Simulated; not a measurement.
## Geometry relaxation of EuS

System: EuS (Fm-3m, 2 atoms in the cell).
Method: DFT PBEsol+U, scalar-relativistic, plane waves, PAW, Ueff = 6 eV on Eu f, spin-polarised.

The structure was built on a prototype by a generator; it need not be a known phase. Figures and captions count atoms from 1; the log counts them from 0 in places.

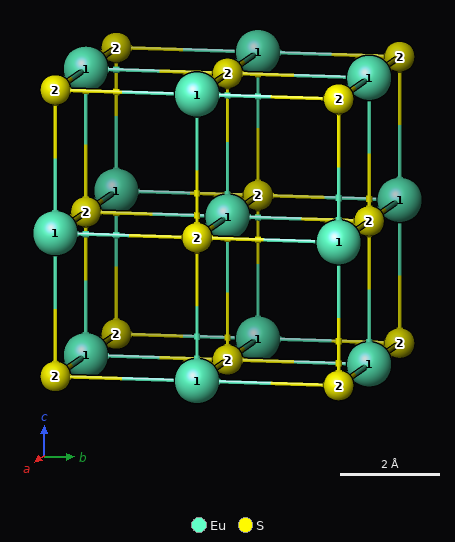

**Figure 1.** The structure as given in the input (ball-and-stick view of the cell 4 times as large as that of the calculation, set on its symmetry axes, seen slightly off an axis; atoms are numbered from 1 in the order of the input). An atom can appear more than once, as a periodic image. Near neighbours in the periodic cell (some may lie outside the picture): Eu has 6 S at 2.94 Å; S has 6 Eu at 2.94 Å.

### Results in brief

- outcome: converged
- space group (tolerance 0.01 Å): Fm-3m (225)
- electrons treated: 23
- free energy: −9553.4436 eV
- Fermi energy: 9.642 eV
- gap on the k-point mesh: 0.35 eV
- net moment of the cell: 7.00 μB
- integrated absolute moment: 7.14 μB
- pressure: −0.02 GPa
- final volume: 50.69 Å³
- largest force (length of the vector) at the end: under 0.001 eV/Å
- final cell: a = 4.154 Å, b = 4.154 Å, c = 4.154 Å, α = 60.00°, β = 60.00°, γ = 60.00°
- hardware: 8 threads of Arm Neoverse V2, 24 GiB of memory available, shared host
- wall time: 2.5 s (CPU time 15 s)
- peak memory: 0.48 GiB

### Remarks

The electronic state found may not be the lowest one. DFT+U on an f shell has many self-consistent states, and spin–orbit coupling is left out here.

### Input
```yaml
crystal:
  lattice:
    - [0.0, 2.9373693288, 2.9373693288]
    - [2.9373693288, 0.0, 2.9373693288]
    - [2.9373693288, 2.9373693288, 0.0]
  atoms:
    - { symbol: Eu, position: [0.5, 0.5, 0.5], spin: 7.53 }
    - { symbol: S, position: [0.0, 0.0, 0.0] }
basis:
  ecutwfc: 420
kpoints:
  mp_grid: { grid: [10, 10, 10] }
hamiltonian:
  xc: pbesol
  hubbard: { sites: [{ species: Eu, l: f, u_eff: 6.0 }] }
scf:
  occupations: { method: gaussian, width: 0.02 }
  lower_state_search: "off"
output:
  forces: true
  stress: true
  eigenvalues: true
  populations: true
  hubbard: { sites: [{ species: Eu, l: f }] }
  write_density: true
  write_potential: true
  elf: true
  volumetric_format: npy
magnetization:
  spin_polarized: true
relax:
  adjacent_minimum: "off"
  f_tol: 0.005
  max_steps: 80
  cell: { stress_tol: 0.05 }
```

Command:
```bash
dft run input.yaml --threads 8 --pin off --max-ram 14336MiB --backend cpu --events-out ev --progress --plain --runs-dir out
```

### Log
```
Eu: projections on atomic orbitals take those of the free atom [Kr 4d10] 4f7 5s2 5p6 5d0 6s2, of charge +0.00 (hamiltonian.pseudopotentials.projection_atoms); the dataset's partial waves leave at most 1.0e-3 of an orbital's norm unspanned inside its sphere
S: projections on atomic orbitals take those of the free atom [Ne] 3s2 3p4, of charge +0.00 (hamiltonian.pseudopotentials.projection_atoms); the dataset's partial waves leave at most 1.6e-7 of an orbital's norm unspanned inside its sphere
Engine: dft, aarch64-unknown-linux-gnu
Pseudopotentials: kind: paw
Pseudopotential: Eu, paw, valence charge 17, recommended cutoff 420 eV (normal), Eu.paw
Pseudopotential: S, paw, valence charge 6, recommended cutoff 420 eV (normal), S.paw
Functional definition: PBEsol
  exchange = pbesol_x
  correlation = pbesol_c
Crystal: 2 atoms, lattice volume = 50.688 Å³
Basis set: ecut = 420 eV, 965 PW (Γ), exchange–correlation on 60×60×60 points (8 copies of the dense FFT grid, shifted against one another)
Bands: 20, of which v1, the nominal top of the filled ones, is band 12 counted from 1 (11 counted from 0)
Symmetry: 48 space group operations
Space group: Fm-3m (ITA 225), of the structure as read, at distance tolerance 3.7e-5 Å
Magnetic group: BNS 225.116 (UNI 1618), of the structure as read, at distance tolerance 3.7e-5 Å
k-points: 47 of 1000
Non-local potential: Eu, projectors of the file, l = 0: 3, l = 1: 2, l = 2: 2, l = 3: 3
Non-local potential: S, projectors of the file, l = 0: 2, l = 1: 2, l = 2: 2
PAW form: soft (Blöchl's): semilocal exchange-correlation on the pseudo side does not see the compensation charge
PAW frozen core: Eu, regenerated for the run's functional, and the local potential with it (the file was generated under x = pbe(κ = 0.804, μ = 0.2195149727645171), c = pbe(β = 0.06672455060314922))
PAW frozen core: S, regenerated for the run's functional, and the local potential with it (the file was generated under x = pbe(κ = 0.804, μ = 0.2195149727645171), c = pbe(β = 0.06672455060314922))
PAW one-centre angular grid: Eu, 590 points (default); XC on 64 Gauss nodes
PAW one-centre angular grid: S, 110 points (default); XC on 64 Gauss nodes
Initial density: superposition of atomic densities (chi_scale 0.1, normalization cell)
Starting moments: Σ|m| = 7.53 μB on 1 of 2 sites
Initial wavefunctions: pseudopotential atomic-orbital guess
Functional: x = pbesol(κ = 0.804, μ = 0.12345679012345678), c = pbesol(β = 0.046)
SCF iter   1: F=—  HF=-9551.614879 eV  |F-HF|=—  |Δ(HF+E_count)|=         —  Δρ=2.74e-1 (↑2.74e-1 ↓2.06e-1)  dr2=2.67e0  dr2_m=2.66e1  M=7.000 μB ∫|m|=7.299 μB  β_m=1.00  ethr=3.10e-3  ⟨swp⟩=6.0  Hψ=9651  notcnv=0
preconditioner: auto → none  [insulator: Δε(μ)=1.201 eV  Ē_g=13.544 eV  σ=0.020 eV  W_gap=1.00  n_scr=14 (ndim 8)  ℏωp=23.9 eV  f_vac=0.000  D(μ)=0.00/eV (n_scr^D=0)  ε∞_Penn≈4.1]
SCF iter   2: F=—  HF=-9545.539516 eV  |F-HF|=—  |Δ(HF+E_count)|=    6.08e0  Δρ=3.60e-2 (↑3.60e-2 ↓2.15e-2)  dr2=2.62e-1  dr2_m=3.36e-1  M=7.000 μB ∫|m|=7.189 μB  β_m=1.00  ethr=3.10e-3  ⟨swp⟩=3.2  Hψ=5410  notcnv=0  defer=140
SCF iter   3: F=—  HF=-9548.266523 eV  |F-HF|=—  |Δ(HF+E_count)|=    2.73e0  Δρ=1.02e-2 (↑1.02e-2 ↓4.97e-3)  dr2=5.53e-2  dr2_m=8.80e-3  M=7.000 μB ∫|m|=7.166 μB  β_m=1.00  ethr=1.14e-3  ⟨swp⟩=3.8  Hψ=4153  notcnv=0  defer=140
SCF iter   4: F=—  HF=-9550.976602 eV  |F-HF|=—  |Δ(HF+E_count)|=    2.71e0  Δρ=4.68e-3 (↑4.45e-3 ↓4.68e-3)  dr2=9.24e-3  dr2_m=5.70e-3  M=7.000 μB ∫|m|=7.155 μB  β_m=0.30  ethr=2.40e-4  ⟨swp⟩=3.5  Hψ=4357  notcnv=0  defer=150
Mixer restart at iter 4: flushing history
spin-set hold released at iteration 4 (site moments contracting): the magnetisation degrees of freedom join the quasi-Newton model from the next iteration; the mixer history was flushed
SCF iter   5: F=—  HF=-9552.303056 eV  |F-HF|=—  |Δ(HF+E_count)|=    1.33e0  Δρ=5.94e-3 (↑3.61e-3 ↓5.94e-3)  dr2=9.76e-3  dr2_m=7.33e-3  M=7.000 μB ∫|m|=7.150 μB  β_m=0.65  ethr=4.02e-5  ⟨swp⟩=4.1  Hψ=4514  notcnv=0  defer=163
SCF iter   6: F=—  HF=-9553.458362 eV  |F-HF|=—  |Δ(HF+E_count)|=    1.16e0  Δρ=1.05e-2 (↑1.05e-2 ↓6.75e-4)  dr2=4.50e-2  dr2_m=1.37e-2  M=7.000 μB ∫|m|=7.137 μB  β_m=0.52  ethr=4.02e-5  ⟨swp⟩=5.1  Hψ=6265  notcnv=0  defer=174
SCF iter   7: F=—  HF=-9553.441514 eV  |F-HF|=—  |Δ(HF+E_count)|=   1.68e-2  Δρ=1.72e-3 (↑1.53e-3 ↓1.72e-3)  dr2=2.94e-4  dr2_m=1.19e-3  M=7.000 μB ∫|m|=7.144 μB  β_m=0.60  ethr=4.02e-5  ⟨swp⟩=4.3  Hψ=5164  notcnv=0  defer=173
SCF iter   8: F=—  HF=-9553.443482 eV  |F-HF|=—  |Δ(HF+E_count)|=   1.97e-3  Δρ=7.39e-4 (↑7.39e-4 ↓6.68e-4)  dr2=2.00e-4  dr2_m=2.06e-4  M=7.000 μB ∫|m|=7.143 μB  β_m=0.61  ethr=1.28e-6  ⟨swp⟩=2.6  Hψ=3587  notcnv=0  defer=170
SCF iter   9: F=—  HF=-9553.443552 eV  |F-HF|=—  |Δ(HF+E_count)|=   7.00e-5  Δρ=2.35e-4 (↑1.71e-4 ↓2.35e-4)  dr2=3.11e-5  dr2_m=1.56e-5  M=7.000 μB ∫|m|=7.144 μB  β_m=0.56  ethr=8.70e-7  ⟨swp⟩=2.5  Hψ=3061  notcnv=0  defer=170
SCF iter  10: F=—  HF=-9553.443551 eV  |F-HF|=—  |Δ(HF+E_count)|=   1.48e-6  Δρ=5.40e-5 (↑3.17e-5 ↓5.40e-5)  dr2=1.45e-7  dr2_m=8.25e-7  M=7.000 μB ∫|m|=7.144 μB  β_m=0.71  ethr=1.35e-7  ⟨swp⟩=2.3  Hψ=2672  notcnv=0  defer=170
iter 11 did not close the SCF: its close was put off until two iterations running show no level that it waits for move by more than its bar (scf_convergence_deferred on its scf_iter line)
SCF iter  11: F=-9553.443551 eV  HF=-9553.443551 eV  |F-HF|=4.40e-9  |Δ(HF+E_count)|=   5.30e-7  Δρ=3.04e-6 (↑3.04e-6 ↓2.50e-6)  dr2=1.35e-9  dr2_m=2.65e-9  M=7.000 μB ∫|m|=7.144 μB  β_m=0.82  ethr=4.35e-10  ⟨swp⟩=16.3  Hψ=15277  notcnv=0
iter 12 did not close the SCF: its close was put off until two iterations running show no level that it waits for move by more than its bar (scf_convergence_deferred on its scf_iter line)
SCF iter  12: F=-9553.443551 eV  HF=-9553.443551 eV  |F-HF|=3.62e-10  |Δ(HF+E_count)|=   5.69e-9  Δρ=1.00e-6 (↑1.00e-6 ↓6.88e-7)  dr2=9.97e-11  dr2_m=2.98e-10  M=7.000 μB ∫|m|=7.144 μB  β_m=0.91  ethr=5.86e-12  ⟨swp⟩=5.6  Hψ=9191  notcnv=0
SCF iter  13: F=-9553.443551 eV  HF=-9553.443551 eV  |F-HF|=3.64e-12  |Δ(HF+E_count)|=  5.18e-10  Δρ=1.00e-7 (↑1.00e-7 ↓9.98e-8)  dr2=2.61e-12  dr2_m=4.23e-12  M=7.000 μB ∫|m|=7.144 μB  ethr=1.00e-12  ⟨swp⟩=5.3  Hψ=8731  notcnv=0
SCF 1 converged in 13 iterations: F = -9553.443551 eV  dr2 = 2.61e-12
  greatest PAW one-centre occupation: 1.000 electrons in one spin orbital (limit 2), on the Eu atom at site 0 (counted from 0), in its partial waves of l = 0
relax step   1: F+E_penalty+E_count = -9553.44355124 eV  Δ(F+E_penalty+E_count) = +0.000e0 eV  max|allowed force component| = 3.044e-29 eV/Å  Δτ_max = 0.0000 Å  P = -0.022 GPa  Ω = 50.688 Å³  (13 SCF iters, accepted)
Initial density: handed on by an earlier stage of this run
Starting moments: Σ|m| = 7.53 μB on 1 of 2 sites; this step starts from the density that it was given
Initial wavefunctions: pseudopotential atomic-orbital guess (no wavefunctions were taken with the density)
iter 1 solved again at ethr=1.14e-8 eV; its pass at ethr=3.10e-3 eV (dr2=2.62e-6 eV) is discarded
SCF iter   1: F=—  HF=-9553.443551 eV  |F-HF|=—  |Δ(HF+E_count)|=         —  Δρ=1.43e-7 (↑1.43e-7 ↓1.42e-7)  dr2=2.53e-12  dr2_m=8.48e-12  M=7.000 μB ∫|m|=7.144 μB  β_m=0.30  ethr=1.14e-8  ⟨swp⟩=4.1  Hψ=16570  notcnv=0
eigensolver tolerance schedule: the retry pair's looser diagonalisation over-reported the residual by 1037874.61 of it (diagonalisation noise at an unbounded share of the residual, at the tolerance the schedule requests for it); recorded, not acted on — ethr = c·dr2/N_el stays at c = 1.0e-1
preconditioner: auto → none  [insulator: Δε(μ)=0.347 eV  Ē_g=13.840 eV  σ=0.020 eV  W_gap=1.00  n_scr=14 (ndim 8)  ℏωp=23.9 eV  f_vac=0.000  D(μ)=0.00/eV (n_scr^D=0)  ε∞_Penn≈4.0]
SCF iter   2: F=-9553.443551 eV  HF=-9553.443551 eV  |F-HF|=7.28e-12  |Δ(HF+E_count)|=   8.68e-8  Δρ=1.06e-7 (↑1.06e-7 ↓9.13e-8)  dr2=7.38e-12  dr2_m=3.59e-12  M=7.000 μB ∫|m|=7.144 μB  ethr=1.00e-12  ⟨swp⟩=9.2  Hψ=10571  notcnv=0
SCF 2 converged in 2 iterations: F = -9553.443551 eV  dr2 = 7.38e-12
relax step   2: F+E_penalty+E_count = -9553.44355124 eV  Δ(F+E_penalty+E_count) = -1.819e-12 eV  max|allowed force component| = 2.738e-29 eV/Å  Δτ_max = 0.0000 Å  P = -0.021 GPa  Ω = 50.688 Å³  stress off target by 2.15e-2 GPa  SCF on the basis re-selected at this cell (its energy is not comparable with the rows above)  (2 SCF iters)
```

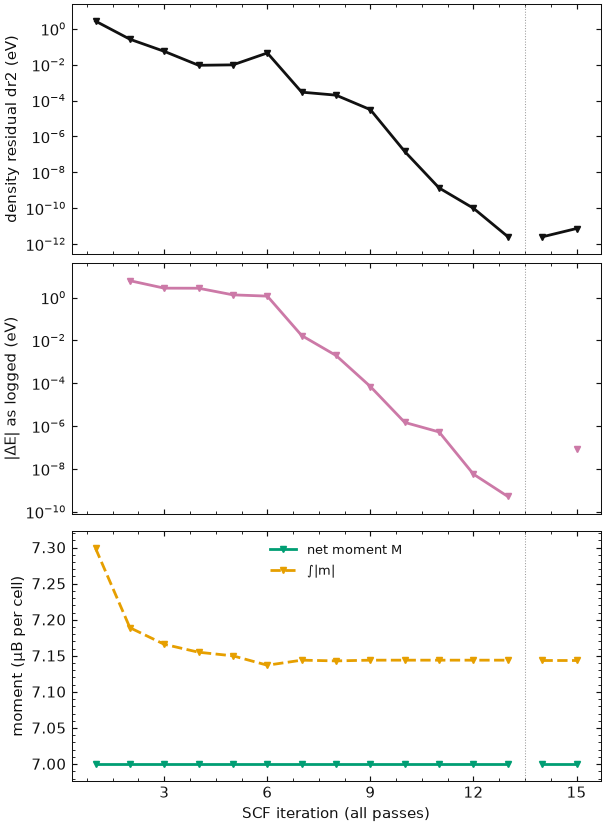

**Figure 2.** Convergence of the self-consistent field: density residual dr2, size of the energy change and magnetic moment against the SCF iteration. The dotted lines part the SCF passes of the relaxation: geometry steps, rejected trials and re-solves on a re-selected basis. The passes take 13 and 2 iterations. The net moment stays at 7.0 μB per cell.

```
basis re-selected at this cell: Δ(F+E_penalty+E_count) = -1.819e-12 eV, ΔP = +0.000 GPa vs the last step (what re-selecting the basis moved, of the pressure what is left beyond the Pulay correction that the steps carried, after the strain that the cell walked since its last selection, with what the two solves' SCF thresholds leave and, on support functions, any second-order correction that the steps lacked; it is no measure of the basis error at this ecutwfc). This SCF's stress stands 2.15e-2 GPa from its target on what of the cell is left free (relax.cell.stress_tol is 5.00e-2 GPa) and its largest allowed force component is 2.74e-29 eV/Å (relax.f_tol is 5.00e-3 eV/Å): within both
SCF converged after 2 iterations
Magnetization: 7.0000 μB (15.0000 up, 8.0000 down)
Absolute magnetization: 7.1441 μB (∫|ρ↑−ρ↓|, with the PAW one-centre terms)
Spin contamination: 0.0100 ħ² per cell (⟨S²⟩ above its minimum at these occupations)
Per-site moments (μB) at R_I (Å): [(6.843919769748793, 1.21166484813), (-0.06787925841216096, 1.21166484813)]
Free energy (F): -9553.443551 eV
Harris-Foulkes:  -9553.443551 eV  (|F-HF|=7.28e-12)
Internal energy: -9553.443551 eV  (E = F + TS)
E sigma→0 (E₀):  -9553.443551 eV
Fermi energy:    9.642220 eV
--- Per-component energies (eV) ---
  E_band       = -8.930575
  E_kinetic    = 459.663654
  E_local      = -2121.782450  (includes V_loc(G=0)·N_el)
  E_nonlocal   = 510.174742
  E_hartree    = 844.058599
  E_xc         = -272.761704
  E_vxc        = -290.709882  (∫ρ·V_xc dr)
  E_hubbard    = 0.161294  (on-site DFT+U / exact-exchange correction)
  E_vhub       = -20.603316  (the Hubbard potential's part of the band-sum identity)
  E_paw        = -6874.981475  (= ΣΔE_a)
  E_vpaw       = -233.790652  (= ΣTr[D̂ρ^β])
  E_aug_tail   = 0.000001  (compensation charges beyond the density's cutoff)
  E_ewald      = -2098.624993
  E_core_change = 0.648780  (= ΣΔE_core)
  E_smearing   = -0.000000  (= −TS)
  E_closure    = 0.000000  (closes the sum)
  Σ components = -9553.443551   (vs F -9553.443551, Δ=0.00e0)
--- Forces (eV/Å), atoms counted from 1 ---
  atom   1  Eu     0.00000000    -0.00000000     0.00000000
  atom   2  S     -0.00000000     0.00000000     0.00000000
  max |Σ_I F_I| component: 5.04e-29 eV/Å
--- Stress (GPa, compression-positive) ---
       -0.021499      -0.000000      -0.000000
       -0.000000      -0.021499      -0.000000
       -0.000000       0.000000      -0.021499
  P = ⅓ Tr σ = -0.0215 GPa (-0.215 kbar)
--- Band table (eV; the first three rows and the last of 94) ---
  k-point 0 ↑: bands = ["-30.0983", "-8.8909", "-8.8909", "-8.8909", "-2.8278", "7.2656", "7.2656", "7.2656", "8.1817", "8.4128", "8.4128", "8.4128", "9.4688", "9.4688", "9.4688", "11.7550", "11.8492", "11.8492", "11.8492", "12.7853"]
  k-point 1 ↑: bands = ["-30.0966", "-8.9363", "-8.8938", "-8.8938", "-2.7370", "7.0633", "7.2311", "7.2311", "8.1901", "8.3942", "8.3942", "8.4134", "9.1536", "9.2575", "9.2575", "11.8806", "12.0506", "12.0506", "12.3594", "13.1848"]
  k-point 2 ↑: bands = ["-30.0924", "-9.0507", "-8.9014", "-8.9014", "-2.4995", "6.5208", "7.1289", "7.1289", "8.2105", "8.3493", "8.3493", "8.4148", "8.7488", "8.8725", "8.8725", "12.0744", "12.5777", "12.5777", "13.5033", "14.1737"]
  k-point 46 ↓: bands = ["-26.9719", "-6.8878", "-6.8107", "-6.8091", "-2.1654", "6.8040", "7.1089", "7.3101", "12.2671", "13.9891", "15.1863", "15.9870", "17.0992", "18.1114", "18.5947", "18.7127", "18.9693", "18.9971", "19.0018", "19.0851"]
Occupation matrices written to [file]
--- Relaxed structure (1 steps of the walk, 1 accepted, 1 SCFs on fresh bases) ---
  F+E_penalty+E_count = -9553.44355124 eV   max|allowed force component| = 2.738e-29 eV/Å   (the final SCF, on the basis selected at the relaxed cell)
  cell:  # Å, volume = 50.6881 Å³
    - [0.0, 2.9373693288, 2.9373693288]
    - [2.9373693288, 0.0, 2.9373693288]
    - [2.9373693288, 2.9373693288, 0.0]
  atoms:
    - { symbol: Eu, position: [0.5, 0.5, 0.5] }
    - { symbol: S, position: [0.0, 0.0, 0.0] }
--- Löwdin populations: 2 sites ---
  site symbol       q [e]    m [muB]
     0     Eu     16.7566     7.0875
     1      S      6.2130    -0.0952
  spilling = 0.001322 (of n_electrons = 23.000000)
--- Occupation matrices: 1 shell (run DFT+U table (all-electron-ortho-atomic); ε = 1.22e-4) ---
  Eu0 f_4F: site group Oh (m-3m)
  Eu0 f_4F up     Tr n = 6.9606  λ = 0.992 0.992 0.992 0.996 0.996 0.996 0.996  [3× z3 0.33 (T1u 1.00) T1u(1.00) | 4× z(x2-y2) 0.25 (T2u 0.75) T2u(0.75)]
  Eu0 f_4F dn     Tr n = 0.0147  λ = 0.000 0.001 0.001 0.001 0.003 0.003 0.003  [xyz 1.00 (A2u 1.00) A2u(1.00) | 3× z(x2-y2) 0.33 (T2u 1.00) T2u(1.00) | 3× z3 0.33 (T1u 1.00) T1u(1.00)]
  Tr n, λ and their labels are of the run-group-symmetrised matrices; stabiliser: 48 of 96 elements of G0×{1,Θ} (closed), max defect 3.8e-15 at τ = 2.6e-5
```

### Trajectory as extended XYZ (Å, eV, eV/Å), 2 frames, from step=1 to step=2
```
2
Lattice="0.0000 2.9374 2.9374 2.9374 0.0000 2.9374 2.9374 2.9374 0.0000" Properties=species:S:1:pos:R:3:forces:R:3 step=1 energy=-9553.44355 pressure_GPa=-0.02
Eu    2.9374    2.9374    2.9374    0.0000   0.0000   0.0000
S     0.0000    0.0000    0.0000    0.0000   0.0000   0.0000
2
Lattice="0.0000 2.9374 2.9374 2.9374 0.0000 2.9374 2.9374 2.9374 0.0000" Properties=species:S:1:pos:R:3:forces:R:3 step=2 energy=-9553.44355 pressure_GPa=-0.02
Eu    2.9374    2.9374    2.9374    0.0000   0.0000   0.0000
S     0.0000    0.0000    0.0000    0.0000   0.0000   0.0000
```

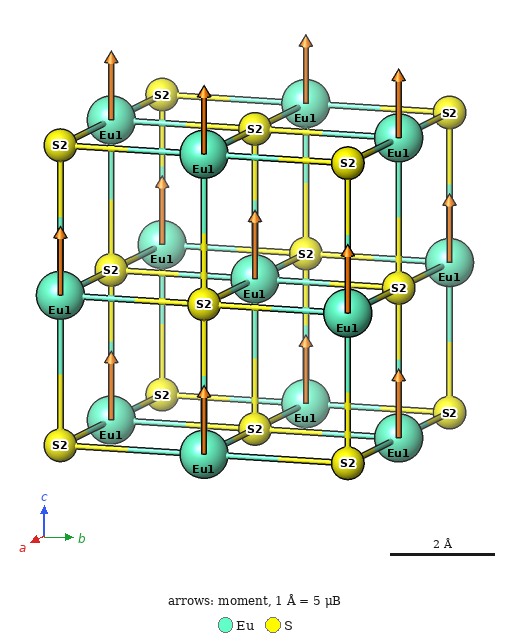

**Figure 3.** Magnetic moments of the sites as orange arrows (ball-and-stick view of the cell 4 times as large as that of the calculation, set on its symmetry axes, seen slightly off an axis; atoms are numbered from 1 in the order of the input); small moments hardly show. The run is collinear, so the axis drawn is arbitrary. Site moments: Eu1 (6.84 μB); S2 (−0.07 μB). They are counted near the atoms and needn't add up to the moment of the cell.

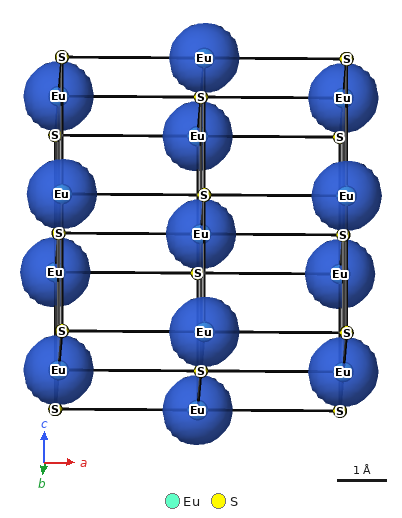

**Figure 4.** Isosurfaces of the spin density (up minus down) at +0.8 (blue) and −0.8 e/Å³ (red), seen at an oblique angle. Sticks mark near contacts. The outline is the cell set on symmetry axes. The cell of the calculation (2 atoms) carries 7.0 μB net. Only one sign reaches the isovalue. The fields are those of the smooth PAW valence density.

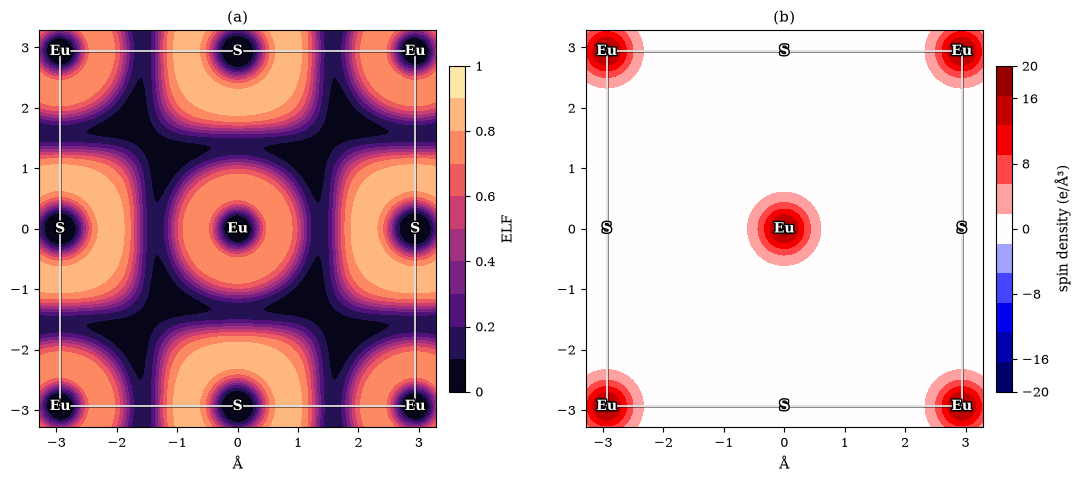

**Figure 5.** (a) ELF; (b) spin density (up minus down) on the (001) plane of the conventional cell. The section cuts through Eu and S sites. The strong features right at Eu lie inside the PAW spheres (semicore, d or f shells) and say nothing about bonding. The cell of the calculation (2 atoms) carries 7.0 μB net.
